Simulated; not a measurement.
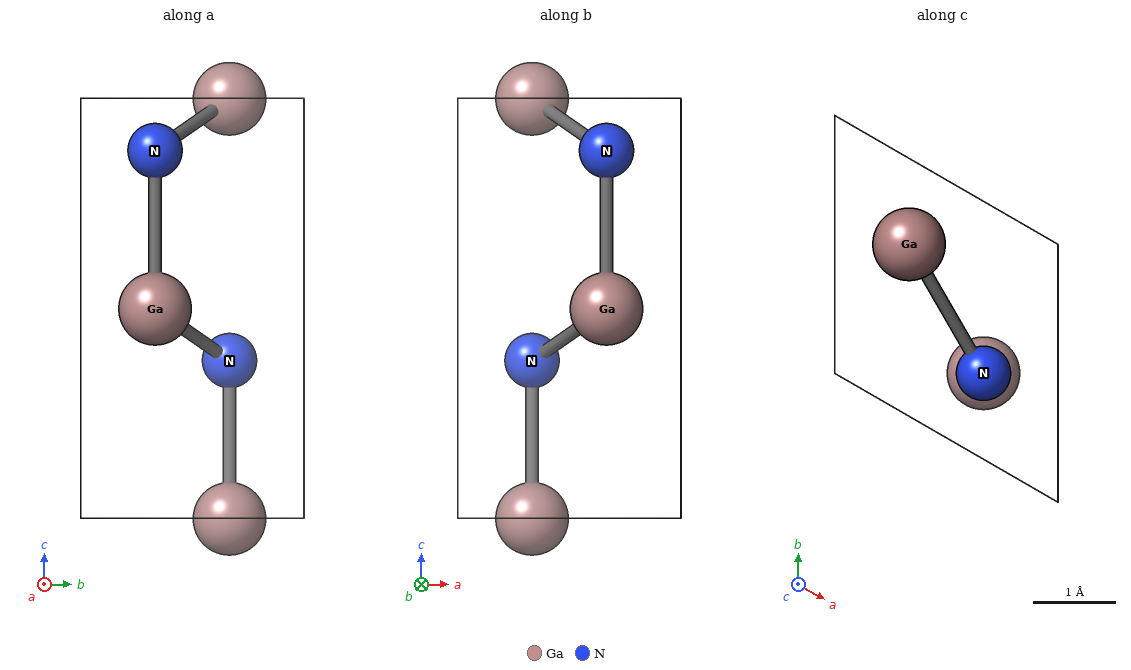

Figure: ball-and-stick view along the a axis, along the b axis and along the c axis. Atoms at the boundary of the conventional unit cell (the box) are drawn once for each face, edge or corner they touch.

Lattice parameters: a = 3.1831 Å, b = 3.1831 Å, c = 5.1836 Å, α = 90.000°, β = 90.000°, γ = 120.000°.

Write down what is shown as a CIF with its space group and independent sites, with free fractional coordinates to two decimals.

Answer.
```cif
data_structure
_symmetry_space_group_name_H-M 'P 63 m c'
_symmetry_Int_Tables_number 186
_cell_length_a 3.1831
_cell_length_b 3.1831
_cell_length_c 5.1836
_cell_angle_alpha 90.000
_cell_angle_beta 90.000
_cell_angle_gamma 120.000
_cell_volume 45.49
loop_
_atom_site_label
_atom_site_type_symbol
_atom_site_symmetry_multiplicity
_atom_site_Wyckoff_symbol
_atom_site_fract_x
_atom_site_fract_y
_atom_site_fract_z
_atom_site_occupancy
Ga1 Ga 2 b 0.3333 0.6667 0.00 1
N1 N 2 b 0.3333 0.6667 0.38 1
```

Starting structure: a structure type filled with these elements by a generator (whether the compound takes this form wasn't checked). Earlier steps of the study may have refined or changed the cell and positions. It was run through an electronic-structure code as a DFT input.

Run time: the run behind this (4 atoms in its input) took 17 s of wall time on one NVIDIA H100 GPU, with 2 threads of AMD EPYC 7R13 (Zen 3). The host was shared, and the program was a development build.
